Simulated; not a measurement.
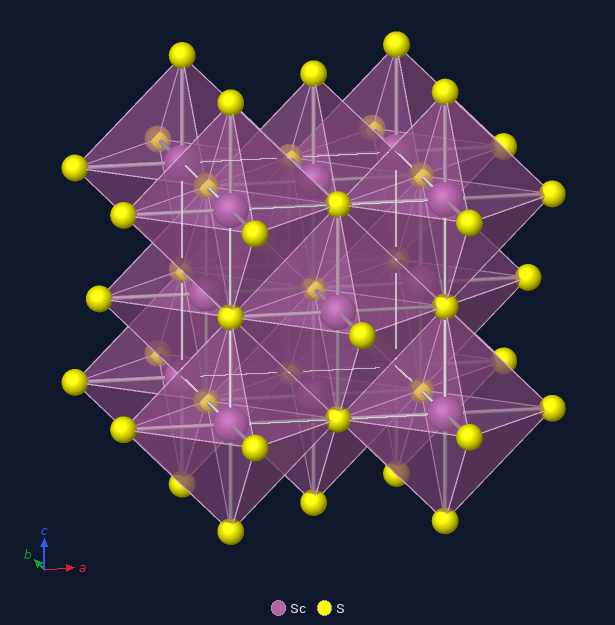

The crystal in a polyhedral representation, seen slightly off an axis. One conventional unit cell is framed, with atoms on its boundary repeated. Some neighbours outside the box are added.

ScS, rock salt (NaCl type), space group Fm-3m (No. 225), a = 5.217 Å, b = 5.217 Å, c = 5.217 Å, α = 90.00°, β = 90.00°, γ = 90.00°. The model was built from a random cell made by a generator, so it need not be a real form of the compound. Earlier steps of the study may have refined or changed the cell and positions. An electronic-structure calculation with the program was run on it.

This one geometry was computed with an electronic-structure code (DFT, plane waves, PAW) at three levels of theory: LDA, r2SCAN and PBE.

Which level gives the highest pressure at this volume, and what does that say about its equilibrium volume?

Highest: PBE (0.0 GPa), which points to the largest equilibrium volume. Lowest, with the smallest volume: LDA (-7.1 GPa). Levels within 0.5 GPa of each other can't be told apart.

How does the band gap change with the level of theory?

All levels give a metal.

Collect the results in a table.

| level | cutoff (eV) | k-mesh of the run's cell | gap (eV) | pressure (GPa) |
| --- | --- | --- | --- | --- |
| LDA | 420 | 18×18×18 | metal | -7.1 |
| r2SCAN | 500 | 18×18×18 | metal | -0.5 |
| PBE | 420 | 18×18×18 | metal | 0.0 |

Gaps are taken on the k-mesh, the band path or extra points of each run.

Wall-clock times with 2 atoms in the input: PBE single point, 25 s; LDA single point, 26 s; r2SCAN single point, 41 s. They ran on one thread of Intel Xeon Platinum 8259CL (Skylake/Cascade Lake). Launch command: `dft run input.yaml --threads 1 --pin off --max-ram 2560MiB --backend cpu --events-out ev --progress --plain --runs-dir out`. This isn't a like-for-like benchmark. The hosts were shared with other jobs. The program was a development build.
